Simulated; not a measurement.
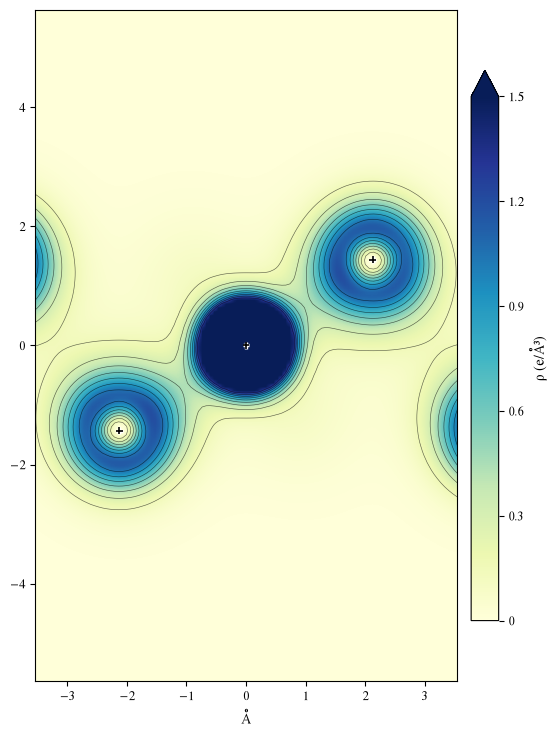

The valence electron density on a plane through atoms (crosses mark nuclei in the plane).

The calculation used DFT, r2SCAN with spin-orbit coupling, plane waves, PAW.

Candidates:
A. ZrS2 (slab), a = 3.69 Å, b = 3.69 Å, c = 30.44 Å, α = 90.00°, β = 90.00°, γ = 120.00°. Started from the 1T monolayer prototype, which need not be the ambient phase.
B. Te2Mo (slab), a = 3.67 Å, b = 3.59 Å, c = 31.53 Å, α = 90.00°, β = 90.00°, γ = 120.74°. Started from the 2H monolayer prototype, which need not be the ambient phase; changed on purpose from its base cell (uniaxial x strain +3.0%).
C. HfS2 (slab), a = 3.50 Å, b = 3.61 Å, c = 30.43 Å, α = 90.00°, β = 90.00°, γ = 119.00°. Started from the 1T monolayer prototype, which need not be the ambient phase; changed on purpose from its base cell (uniaxial x strain -4.0%).

Which system is this?

Candidate A: ZrS2 on the (110) plane of the calculation cell, a cut from vacuum to vacuum, which holds Zr and S. Zr–S (2.57 Å): ρ is about 0.44 e/Å³ halfway.

Run times: 3 timed runs behind this (inputs of 3 atoms) needed 9.2 to 15 s of wall time each, on one NVIDIA H100 GPU, with 2 threads of AMD EPYC 7R13 (Zen 3). The hosts were shared, so the times are rough. The program was a development build.
